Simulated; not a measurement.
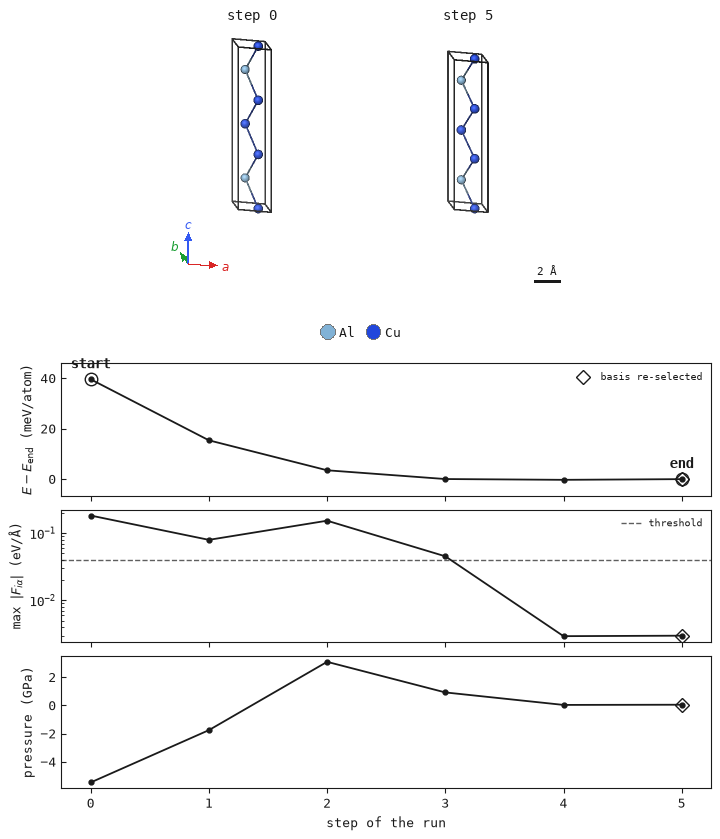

First and last geometry of a relaxation of solid AlCu$_{2}$ (a generated structure, set up in P-6m2) (coarse preliminary run), with the history of the run. Style: ball-and-stick. Shown: the cell of the calculation, slightly off an axis.

Computed with DFT PBE, scalar-relativistic, plane waves, PAW.

Input
```yaml
crystal:
  lattice:
    - [2.709979, 0.0, 0.0]
    - [-1.3549895, 2.34691066, 0.0]
    - [0.0, 0.0, 12.94703191]
  atoms:
    - { symbol: Al, position: [0.33333333, 0.66666667, 0.83333333] }
    - { symbol: Al, position: [0.33333333, 0.66666667, 0.16666667] }
    - { symbol: Cu, position: [0.33333333, 0.66666667, 0.5] }
    - { symbol: Cu, position: [0.66666667, 0.33333333, 0.0] }
    - { symbol: Cu, position: [0.66666667, 0.33333333, 0.33333333] }
    - { symbol: Cu, position: [0.66666667, 0.33333333, 0.66666667] }
basis:
  ecutwfc: 420
kpoints:
  mp_grid: { grid: [6, 6, 2] }
hamiltonian:
  xc: pbe
scf:
  occupations: { method: gaussian, width: 0.1 }
  lower_state_search: "off"
output:
  forces: true
  stress: true
  eigenvalues: true
relax:
  adjacent_minimum: "off"
  f_tol: 0.04
  max_steps: 70
  cell: { stress_tol: 0.4 }
```

Command:
```bash
dft run input.yaml --threads 1 --pin off --max-ram 2560MiB --backend cpu --events-out ev --progress --plain --runs-dir out
```

Read the history and describe the run.

Answer. It converged. After 4 accepted moves (5 points after the start) the energy has fallen by 39.6 meV per atom. The largest force component goes from 0.18 to 0.003 eV/Å. Pressure: −5.46 GPa at the start and 0.05 GPa at the end. At 1 point the geometry stayed and the basis and grid were re-selected for the new cell (energy shift of 0.3 meV per atom at most each time). The largest moves relative to the cell, 0.010 Å, are those of Al1 and Al2. Al2 goes along +c. By element the largest moves are Al 0.010 Å, Cu 0.002 Å. The drawn cell changes as follows: a = b 2.710 → 2.769 Å (+2.2 %), c 12.947 → 11.927 Å (−7.9 %); the volume changes by −3.9 %. Among the contacts that change: Al1–Cu6 2.665 → 2.542 Å, Cu3–Cu5 2.665 → 2.552 Å, Al1–Cu4 2.665 → 2.559 Å, Cu3–Cu3 2.710 → 2.769 Å. The space group stays P-6m2 (No. 187).

Limits of the set-up: the k-point mesh may be coarse for a cell with partly filled bands.

The PBE cell relaxation behind this (6 atoms in its input) took 16 s of wall time on one thread of Intel Xeon 6975P-C (Granite Rapids), with a peak memory of 0.41 GiB. The host was shared, so the time is rough. The program was a development build.
